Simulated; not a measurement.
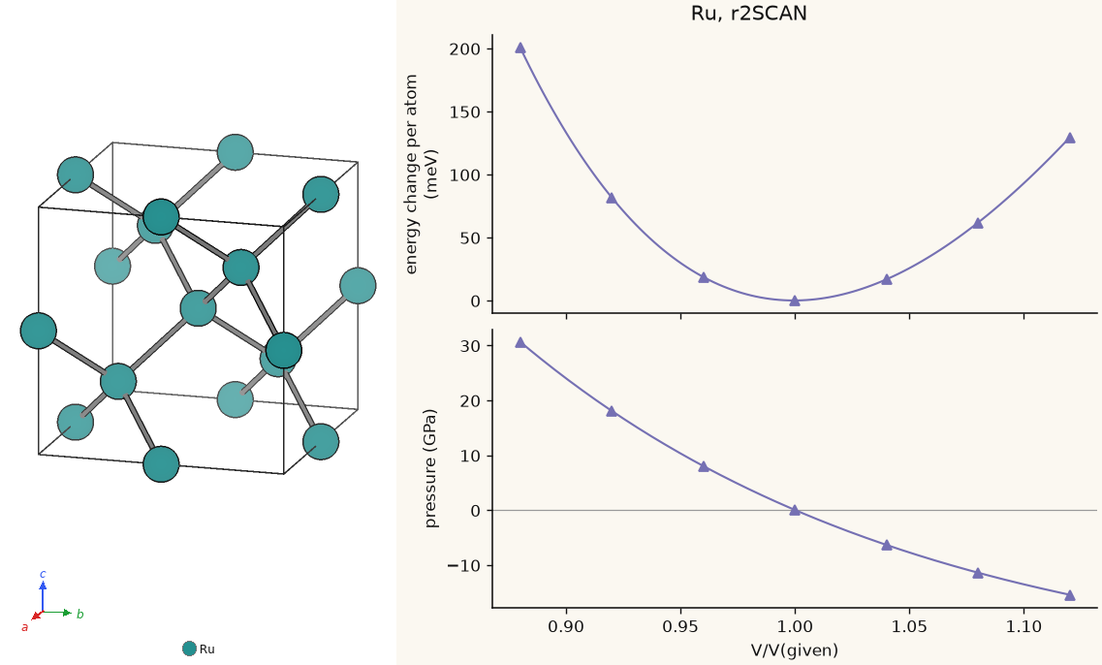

The plot gives the computed energy change per atom and pressure against V/V(given) for Ru, space group Fd-3m (No. 227). The conventional cell is drawn beside the plot.

Cell as given: a = 3.828 Å, b = 3.828 Å, c = 3.828 Å, α = 60.00°, β = 60.00°, γ = 60.00°; 2 atoms.

Calculation: plane-wave DFT, scalar-relativistic PAW made under PBE with cores redone for the functional, no dispersion; the given relaxed cell is scaled uniformly, energy at zero smearing counts from the unscaled cell, pressure at the given Fermi-Dirac smearing is positive in compression. Level: r2SCAN, no spin polarisation.

- wave cutoff: 500 eV
- smearing width: 0.1 eV
- k mesh: 11×11×11

V(given) is 19.84 Å³/atom.

Q: What equilibrium volume and bulk modulus follow from the curve?

A: A third-order Birch–Murnaghan fit gives V0 = 19.83 Å³/atom, B0 = 178 GPa and B′ = 4.7.

Q: How does the pressure vary with V/V(given)?

A: It falls from 30.65 GPa at V/V(given) 0.88 to −15.41 GPa at 1.12, and changes sign near 1.00.

Run times: 7 timed runs behind this (r2SCAN equation of state; inputs of 2 atoms) took 5.4 to 13 s of wall time each (median 7.4 s), on one thread of Intel Xeon Platinum 8259CL (Skylake/Cascade Lake). The hosts were shared, so the times are rough. The program was a development build.
